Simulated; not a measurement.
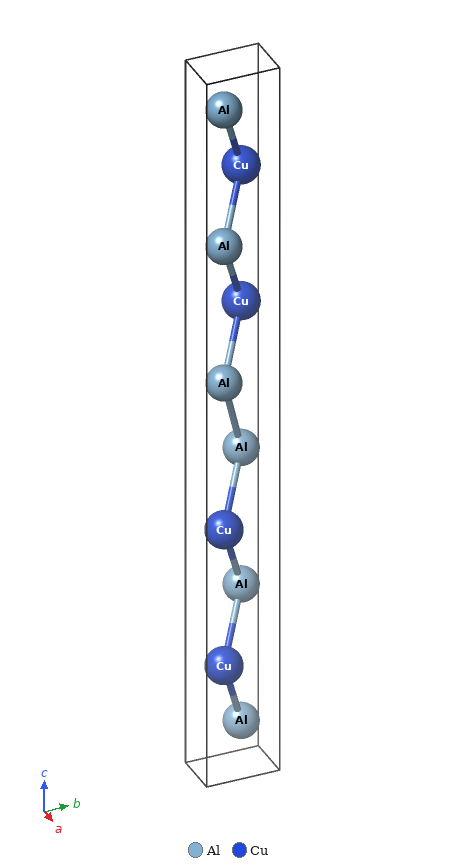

This ball-and-stick model is shown slightly off an axis. One conventional unit cell is framed, with atoms on its boundary repeated. Cell: a = 2.83 Å, b = 2.83 Å, c = 20.80 Å, α = 90.00°, β = 90.00°, γ = 120.00°.

Starting structure: a structure type filled with these elements by a generator (whether the compound takes this form wasn't checked). Earlier steps of the study may have refined or changed the cell and positions. A calculation with the program used it as input.

Give a description of the structure.

Answer. The formula is Al$_{3}$Cu$_{2}$. Its lattice is primitive hexagonal, its space group P6_3/mmc (No. 194). There are 10 atoms in the cell: 6 Al, 4 Cu. Cu is coordinated by six Al and six Cu in a distorted anticuboctahedral arrangement (about 2.6 Å to Al, 2.8 Å to Cu). Al takes two kinds of site: 4f with nine Al and three Cu in a distorted anticuboctahedral arrangement (about 2.8 Å to Al, 2.6 Å to Cu); 2c with six Al and six Cu in a distorted anticuboctahedral arrangement (about 2.8 Å to Al, 2.6 Å to Cu). The bonds build a three-dimensional framework.

Level of theory and settings: DFT PBE, scalar-relativistic, plane waves, PAW, 420 eV cutoff, 18×18×2 k-points, Gaussian smearing of 0.1 eV, no spin polarisation.

What does the calculation say: metal or gapped?

Answer. A metal: bands cross the Fermi level.

List the Bader charges.

Answer. Al +0.39 to +0.85 e; Cu -0.81 e.

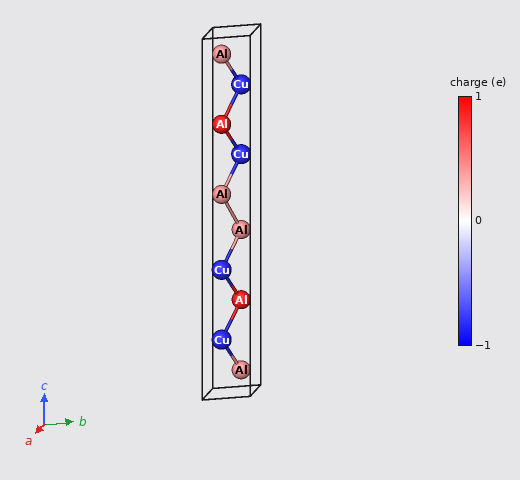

The atoms coloured by those charges. The run's cell of 10 atoms is drawn.

Do the forces and the stress vanish for this geometry?

Answer. Yes. All forces vanish to within 0.01 eV/Å. The pressure is 0.0 GPa, close to zero.

Timing: the PBE single point behind this (10 atoms in its input) took 4.5 min on one thread of Intel Xeon Platinum 8259CL (Skylake/Cascade Lake), with a peak memory of 1.1 GiB. Command: `dft run input.yaml --threads 1 --pin off --max-ram 2560MiB --backend cpu --events-out ev --progress --plain --runs-dir out`. The host was shared with other jobs. The program was a development build.
